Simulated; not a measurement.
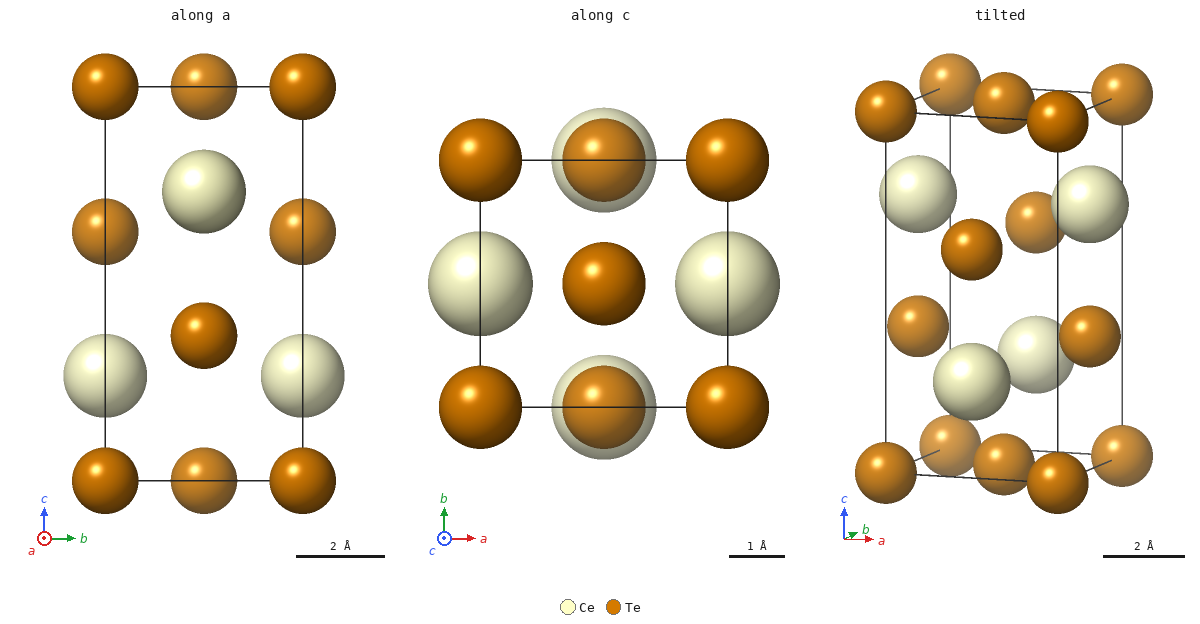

The image is a spheres-only drawing of a crystal, viewed along the a axis, along the c axis and slightly off an axis. The conventional unit cell is outlined; an atom on or near a face, edge or corner is repeated at each equivalent position.

Q: What composition does the cell have?

A: CeTe2. The cell holds 2 Ce, 4 Te, counting shared atoms by their share.

Q: Which Bravais lattice does it have?

A: Primitive tetragonal.

Q: Name the space group.

A: P4/nmm (No. 129), with Ce on 2c, Te on 2c and Te on 2a.

It derives from a structure type known for this compound. The cell was then strained or its atoms displaced on purpose. It was set up as input for a calculation with the program.

The HSE06 fixed-volume relaxation behind this was stopped at its time limit after 6.6 min of wall time on 4 threads of AMD EPYC 7571. Shared host; development build.
